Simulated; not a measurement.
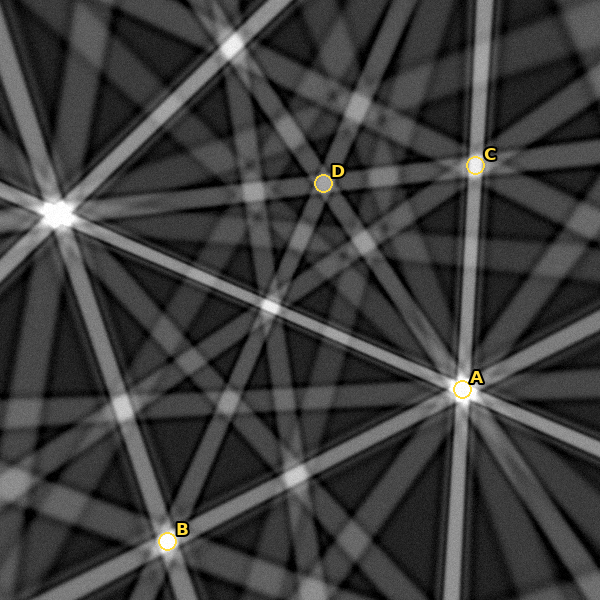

Simulated Kikuchi (electron backscatter) pattern at 30 kV: kinematic bands of width 2θ(Bragg) in gnomonic projection, seen from the camera side; the frame spans ±42° from its centre. Crystal: W, space group R-3m (No. 166), a = 2.99 Å, c = 6.33 Å (hexagonal axes). Structure: coordinates from a relaxation with DFT, PAW plane waves, r2scan; the starting structure was generated, so it need not be a known form of this composition.

```tsv
atom	site	symmetry	x	y	z
W	3b	-3m	0.3333	0.6667	0.1667
```

Pole A is [211] and pole B is [2-21].

Index the poles C and D.

Answer. C is [122], 33.3° from A and 71.3° from B. D is [001], 39.3° from A and 58.6° from B.

Which band joins A and B, and how wide is it?

Answer. It comes from the planes common to both zones. The strongest order is 1 0 -2 with d = 2.004 Å, so the band is 2θ = 2.0° wide (λ = 0.0698 Å). Other orders of the same planes (2 0 -4) lie on the same centre line with other widths.

Timing: the run behind this (2 atoms in its input) took 78 s of wall time on 2 threads of Arm Neoverse V1, with a peak memory of 0.44 GiB. The host was shared, so the time is rough. The program was a development build.
